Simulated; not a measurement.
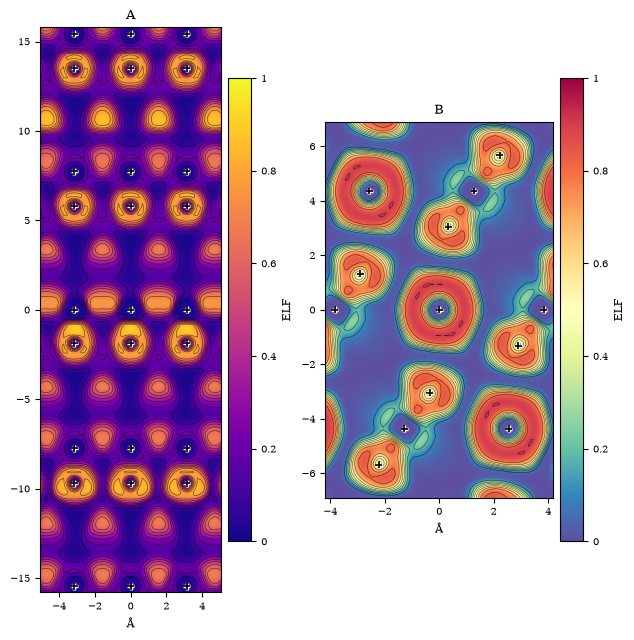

The ELF of 2 systems, each on a plane through atoms (crosses mark nuclei in the plane).

Theory: DFT, r2SCAN+rVV10, plane waves, PAW.

System 1: CsPF6, the (110) plane of the conventional cell. Space group R-3m; a structure from a database of computed crystals, not necessarily the ambient phase; started from the BaTiF6-166 prototype, which need not be the ambient phase.

```xyz
24
Lattice="7.5538 0.0000 0.0000 -3.7769 6.5418 0.0000 0.0000 0.0000 7.6754" Properties=species:S:1:pos:R:3 pbc="T T T"
Cs    0.0000    0.0000    0.0000
Cs    3.7769    2.1806    2.5584
Cs    0.0000    4.3612    5.1170
P     0.0000    4.3612    1.2793
P     0.0000    0.0000    3.8377
P     3.7769    2.1806    6.3962
F    -1.1414    3.7022    2.2167
F     2.6355    5.8827    4.7751
F     2.6354    1.5216    7.3335
F     0.0000    5.6792    2.2167
F     0.0000    1.3180    4.7751
F     3.7769    3.4986    7.3335
F     1.1415    5.0201    0.3419
F     1.1414    0.6590    2.9003
F     4.9183    2.8396    5.4588
F    -1.1414    5.0201    0.3419
F     6.4123    0.6590    2.9003
F     2.6355    2.8396    5.4588
F     0.0000    3.0432    0.3419
F     3.7769    5.2238    2.9003
F     3.7769    0.8626    5.4588
F     1.1414    3.7022    2.2167
F    -2.6354    5.8827    4.7751
F     4.9183    1.5216    7.3335
```

System 2: AlGa3N4, the (100) plane of the conventional cell. Space group R3m; a structure from a database of computed crystals, not necessarily the ambient phase; started from the BeZn3S4-160 prototype, which need not be the ambient phase.

```
CELL_PARAMETERS angstrom
3.15213 0.00000 0.00000
-1.57606 2.72982 0.00000
0.00000 0.00000 30.88768
ATOMIC_POSITIONS crystal
Al 0.66667 0.33333 0.08338
Al 0.33333 0.66667 0.41671
Al 0.00000 0.00000 0.75004
Ga 0.00000 0.00000 0.00081
Ga 0.66667 0.33333 0.33414
Ga 0.33333 0.66667 0.66747
Ga 0.00000 0.00000 0.25006
Ga 0.66667 0.33333 0.58340
Ga 0.33333 0.66667 0.91673
Ga 0.33333 0.66667 0.16576
Ga 0.00000 0.00000 0.49909
Ga 0.66667 0.33333 0.83242
N 0.66667 0.33333 0.27128
N 0.33333 0.66667 0.60462
N 0.00000 0.00000 0.93795
N 0.00000 0.00000 0.18717
N 0.66667 0.33333 0.52051
N 0.33333 0.66667 0.85384
N 0.33333 0.66667 0.10242
N 0.00000 0.00000 0.43576
N 0.66667 0.33333 0.76909
N 0.66667 0.33333 0.02245
N 0.33333 0.66667 0.35578
N 0.00000 0.00000 0.68911
```

> Match each panel to its system.

Panel A is system 2, AlGa3N4: the plane holds Al, Ga and N. Al–N (1.88 Å): the ELF peaks at about 0.90 between the atoms; a polar covalent bond. Panel B is system 1, CsPF6: the plane holds Cs, P and F. P–F (1.62 Å): the ELF peaks at about 0.80 between the atoms.

Wall-clock times with 8 atoms in the input: r2SCAN+rVV10 single point, 28 s on 4 threads of Intel Xeon at 2.5 GHz (Skylake/Cascade Lake); r2SCAN+rVV10 relaxation, 89 s on 4 threads of AMD EPYC (Zen 3). Launch command: `dft run input.yaml --threads 4 --pin off --max-ram 4608MiB --backend cpu --events-out ev --progress --plain --runs-dir out`. This isn't a like-for-like benchmark. The hosts were shared, and the program was a development build.
